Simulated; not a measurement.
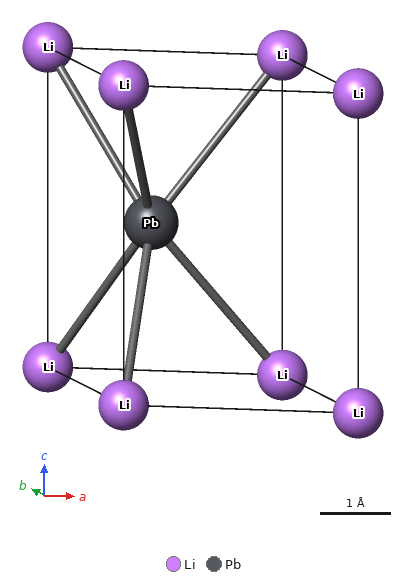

Lattice vibrations of crystalline LiPb (a generated structure), space group P-6m2 (No. 187), at the zone centre. A ball-and-stick model of the cell of the calculation, seen slightly off an axis.

These are results of an electronic-structure code, DFT PBE, scalar-relativistic, plane waves, PAW, not measurements. (plane-wave cutoff 420 eV; k-point mesh 18 × 18 × 12; occupations fermi dirac; smearing width 0.15 eV; no spin polarisation)

The frequencies depend somewhat on the k-mesh and the smearing.

> List the optical modes.

The calculation's cell holds 2 atoms, so there are 3 optical modes, in 2 levels. The optical modes span E′ + A₂″. No level is unstable.

```csv
level,symmetry,frequency (cm⁻¹),activity
1,E′,163,infrared- and Raman-active
2,A₂″,324,infrared-active
```

The crystal is a metal, so free carriers screen the infrared response.

The displacement patterns (one member of each degenerate set):

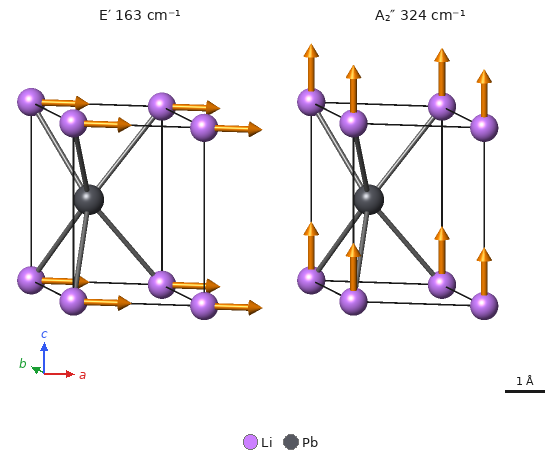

Cost: the PBE phonon run behind this needed 3 min (wall time) on one thread of Arm Neoverse V1, with a peak memory of 1.3 GiB. Launch command: `dft run input.yaml --threads 1 --pin off --max-ram 2048MiB --backend cpu --events-out ev --progress --plain --runs-dir out`. The host was shared with other jobs. The program was a development build.
